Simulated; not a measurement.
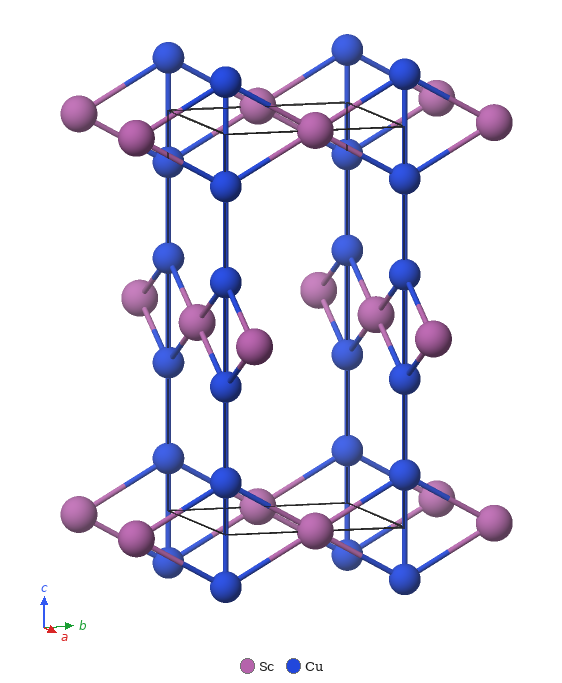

A ball-and-stick rendering, viewed slightly off an axis. The edges of the conventional unit cell are marked. Outside the box, the atoms bonded to those within are drawn. Cell: a = 4.40 Å, b = 4.40 Å, c = 9.47 Å, α = 90.00°, β = 90.00°, γ = 90.00°.

The cell started as a random cell made by a generator, so it need not be a real form of the compound. Earlier steps of the study may have refined or changed the cell and positions. A calculation with the program used it as input.

### State composition, symmetry and coordination.

Formula: ScCu2. The structure has P4_2/mmc (No. 131) symmetry and a primitive tetragonal lattice. The cell holds 6 atoms (2 Sc, 4 Cu), Z = 2. Sc bonds to four Cu at about 2.5 Å. Cu bonds to two Sc and two Cu (about 2.5 Å to Sc, 2.3 to 2.5 Å to Cu). The bonds build a three-dimensional framework.

Method used: unnamed code, DFT PBE, scalar-relativistic, plane waves, PAW. It ran with plane waves up to 420 eV, Brillouin-zone sampling on an 8×8×4 mesh, Gaussian smearing of 0.1 eV, no spin polarisation.

### Predict the gap.

No gap: in this calculation bands cross the Fermi level.

### Predict the Bader charges.

Sc +1.26 e; Cu -0.63 e.

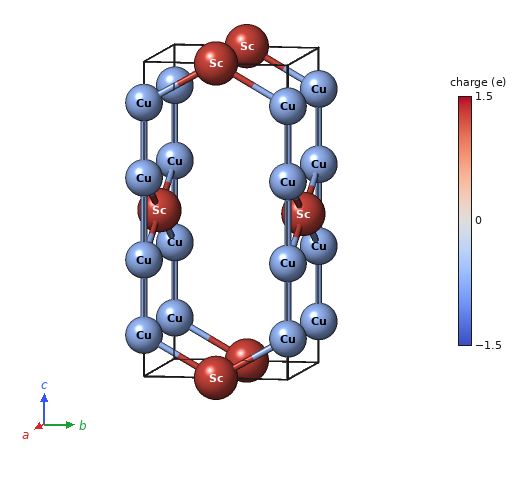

The atoms coloured by those charges. The run's cell of 6 atoms is drawn.

### Is the structure relaxed at this level of theory?

Yes. The largest force is 0.01 eV/Å. The pressure is 0.0 GPa, close to zero.

Cost: the PBE single point behind this (6 atoms in its input) took 1.8 min (wall time) on one thread of Intel Xeon Platinum 8488C (Sapphire Rapids), with a peak memory of 1.1 GiB. Command: `dft run input.yaml --threads 1 --pin off --max-ram 2560MiB --backend cpu --events-out ev --progress --plain --runs-dir out`. The host was shared, and the program was a development build.
